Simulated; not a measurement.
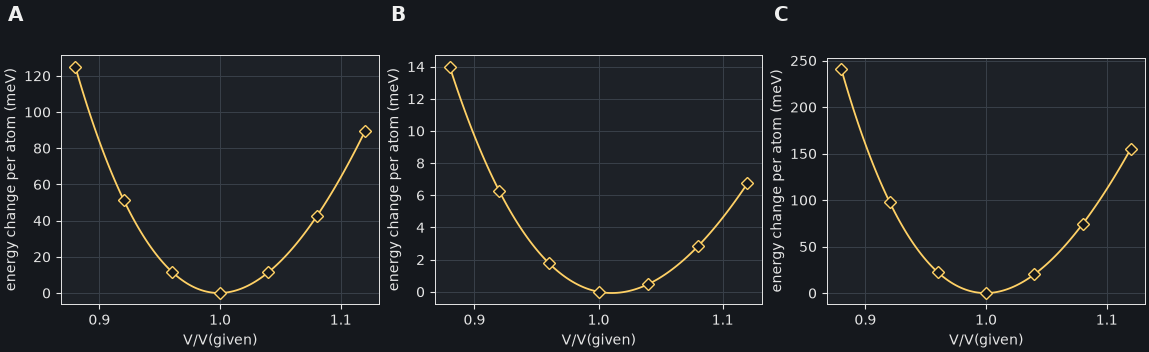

Each panel shows the energy change per atom against V/V(given) for one of these solids: Cs, Fm-3m (No. 225), 131.0 Å³/atom; Hf, P6/mmm (No. 191), 22.9 Å³/atom; Os, Fd-3m (No. 227), 21.7 Å³/atom.

How it was computed, with an electronic-structure code: plane-wave DFT, scalar-relativistic PAW made under PBE with cores redone for the functional, no dispersion; the given relaxed cell is scaled uniformly, energy at zero smearing counts from the unscaled cell, pressure at the given Fermi-Dirac smearing is positive in compression. Level: RPBE, no spin polarisation.

Which panel belongs to which solid?

A is Hf (energy change per atom from 0 meV to 125 meV, V0 22.92 Å³/atom, B0 102 GPa); B is Cs (energy change per atom from 0.00 meV to 14.00 meV, V0 132.4 Å³/atom, B0 1.65 GPa); C is Os (energy change per atom from 0 meV to 241 meV, V0 21.71 Å³/atom, B0 196 GPa).

Run times: 21 timed runs behind this (RPBE equation of state) took 1.1 to 13 s of wall time each (median 1.3 s), on 2 threads of AMD EPYC 7R43 (Zen 3) or Arm Neoverse V2. The hosts were shared with other jobs. The program was a development build.
